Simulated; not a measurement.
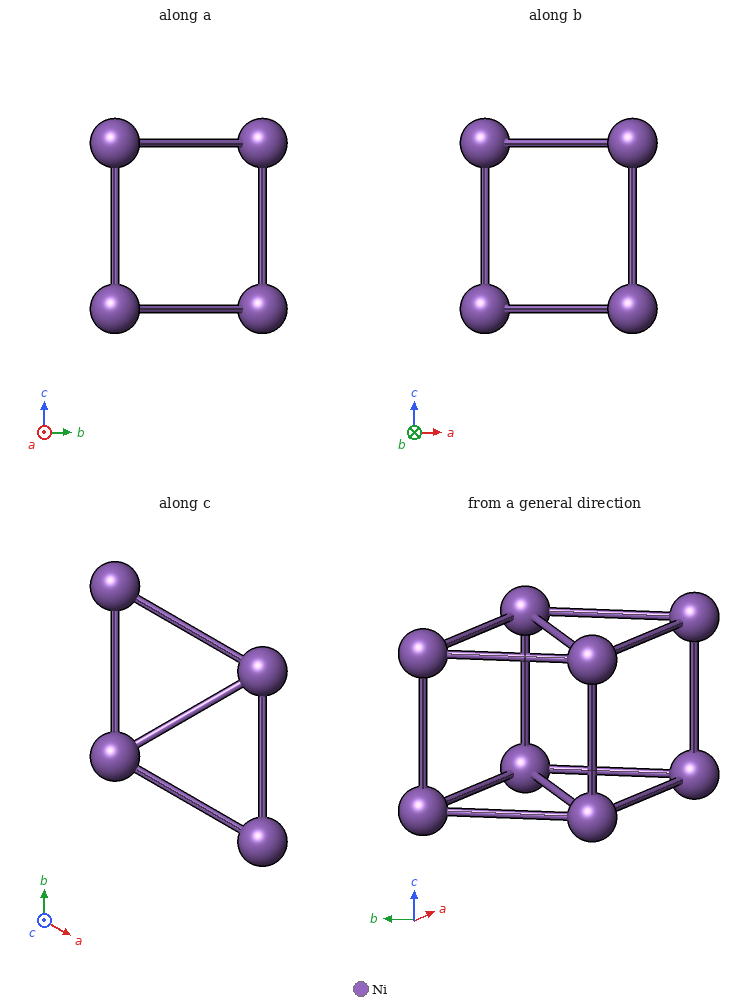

This ball-and-stick model is shown along the a axis, along the b axis, along the c axis and from a general direction. Lines trace the edges of the conventional unit cell.

Size of the cell: a = 2.41 Å, b = 2.41 Å, c = 2.35 Å, α = 90.00°, β = 90.00°, γ = 120.00°.

Sticks mark Ni–Ni up to 2.63 Å (cut-off distances).

Q: How many atoms count towards one cell?

A: 1 (nickel), counting shared atoms by their share.

Q: Identify the space group.

A: P6/mmm (No. 191), with Ni on 1a.

Q: What is the name of this structure type?

A: Simple hexagonal.

Q: Is the bonded network molecular, chain-like, layered or three-dimensional?

A: The bonds build a three-dimensional framework.

The initial geometry was a textbook structure type filled with this element (whether it is the usual form wasn't checked). Relaxation method: DFT PBE, scalar-relativistic, plane waves, PAW.

The PBE cell relaxation behind this took 1.7 min of wall time on one thread (processor not recorded). The program was a development build.
